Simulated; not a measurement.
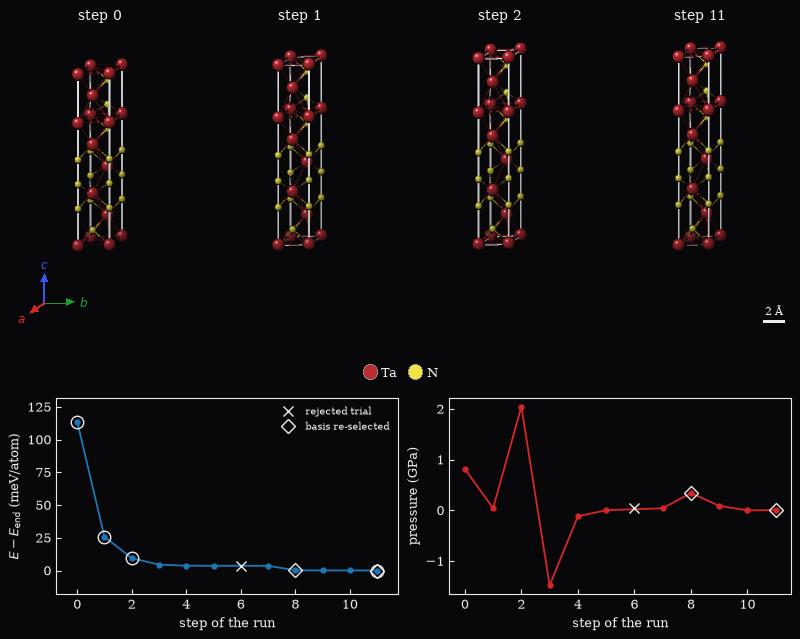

Frames of a relaxation of a crystal of TaN (a generated structure, set up in P-3m1), marked on the history of the run. The picture is a ball-and-stick view of the cell of the calculation, seen from a free direction.

Case: stacking ABCBCAC.

Computed with DFT PBE, scalar-relativistic, plane waves, PAW. Set-up: plane-wave cutoff 420 eV; k-point mesh 12 × 12 × 3; occupations gaussian; smearing width 0.1 eV; no spin polarisation; cell and atoms relaxed; force threshold 0.01 eV/Å; at most 45 steps.

> What happens along the run?

The largest moves relative to the cell, 0.059 Å, are those of N atoms. By element the largest moves are N 0.059 Å, Ta 0.046 Å. The drawn cell changes at constant volume: a = b 3.130 → 2.988 Å (−4.5 %), c 17.777 → 19.516 Å (+9.8 %). Near-neighbour distances that change, for instance: Ta–Ta 3.117 → 3.302 Å, Ta–Ta 3.130 → 2.988 Å, Ta–Ta 3.117 → 3.201 Å, N–Ta 2.209 → 2.255 Å. Among the angles between lasting bonds that change: Ta–N–Ta 90.2° → 83.2°, Ta–N–Ta 90.2° → 84.2°, Ta–N–Ta 89.8° → 95.7°. The space group stays P-3m1 (No. 164). Over 8 accepted moves (11 points after the start) the energy falls by 114 meV per atom. The largest force component goes from 1.6 to 0.0034 eV/Å. Pressure: 0.82 GPa at the start and 0.00 GPa at the end. The line search rejected the trial step at point 6 of the run, counted from 0. At 2 points the geometry stayed and the basis and grid were re-selected for the new cell (energy shift of 3.4 meV per atom at most each time). From step 0 to 1: Ta atoms move most (0.07 Å), energy −87.9 meV per atom. From step 1 to 2: Ta atoms move most (0.05 Å), volume −0.5 %, energy −16.4 meV per atom. From step 2 to 11: Ta atoms move most (0.08 Å), volume +0.6 %, energy −9.4 meV per atom.

```
step  E − E(0), meV/atom  largest force component, eV/Å  pressure, GPa  volume, Å³/atom                      note
   0                0.00                         1.6413           0.82           10.772                          
   1              -87.88                         0.8495           0.04           10.773                          
   2             -104.32                         0.6603           2.04           10.718                          
   3             -109.26                         0.2433          -1.48           10.813                          
   4             -110.05                         0.0758          -0.12           10.770                          
   5             -110.12                         0.0348           0.00           10.766                          
   6             -110.10                         0.0872           0.05           10.765                  rejected
   7             -110.14                         0.0061           0.04           10.765                          
   8             -113.57                         0.0074           0.34           10.765  same geometry, new basis
   9             -113.69                         0.0218           0.09           10.774                          
  10             -113.69                         0.0034           0.00           10.777                          
  11             -113.73                         0.0034           0.00           10.777  same geometry, new basis
```

Time and hardware: the PBE cell relaxation behind this (14 atoms in its input) needed 15 min on one thread of Arm Neoverse N1, with a peak memory of 0.7 GiB. The command was `dft run input.yaml --threads 1 --pin off --max-ram 2560MiB --backend cpu --events-out ev --progress --plain --runs-dir out`. The host was shared with other jobs. The program was a development build.
